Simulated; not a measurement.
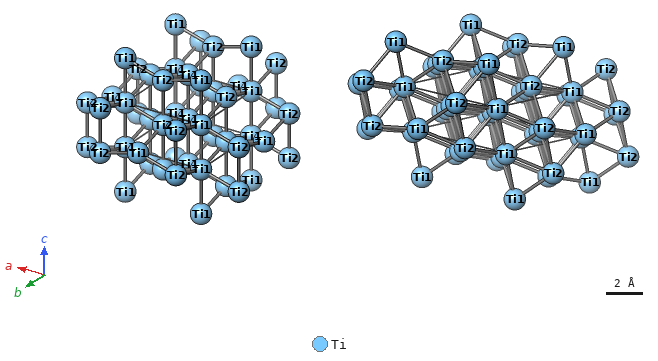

Two geometries of crystalline Ti (a generated structure, set up in I4_1/amd), drawn at one scale. One is the start of a relaxation, the other its converged end. The picture is a ball-and-stick view of the conventional cell (2 times the calculation's cell), seen from a free direction. Lengths and directions refer to the drawn axes.

Level of theory: DFT, PBE, plane waves (420 eV) with PAW, scalar-relativistic. (plane-wave cutoff 420 eV; k-point mesh 13 × 13 × 9; occupations fermi dirac; smearing width 0.05 eV; collinear spin; cell and atoms relaxed; force threshold 0.01 eV/Å; at most 60 steps)

**Which one is relaxed?**

The right one is the relaxed one. Phase: beta-Sn type. The largest moves relative to the cell, 0.21 Å, are those of Ti1 and Ti2. Ti2 goes along [1 −1 0]. The volume changes by −6.2 %, with a = b 5.140 → 5.505 Å (+7.1 %), c 2.807 → 2.937 Å (+4.7 %), α 90.0° → 74.5°, β 90.0° → 74.5°, γ 90.0° → 55.1°. Some distances before and after: Ti1–Ti1 3.896 → 2.937 Å, Ti1–Ti2 3.322 → 2.881 Å, Ti1–Ti2 (another image) 2.664 → 2.880 Å, Ti1–Ti1 (another image) 2.807 → 2.937 Å. New near contacts form: Ti1–Ti1 (3.90 → 2.94 Å), Ti2–Ti2 (3.90 → 2.94 Å). Bond angles that change, for instance: Ti2–Ti1–Ti2 94.0° → 145.7°, Ti2–Ti1–Ti2 94.0° → 61.3°, Ti1–Ti1–Ti2 105.3° → 120.6°. The space group (tolerance 0.01 Å) goes from I4_1/amd (No. 141) to P6_3/mmc (No. 194). After 21 accepted moves (25 points after the start) the energy has fallen by 450 meV per atom. The pressure goes from −4.81 to 0.01 GPa. The line search rejected the trial step at point 12 of the run, counted from 0. At 3 points the geometry stayed and the basis and grid were re-selected for the new cell (energy shift of 59.1 meV per atom at most each time). The program noted that the starting moments weren't kept. The run took of the order of 20 core-minutes on a shared host.
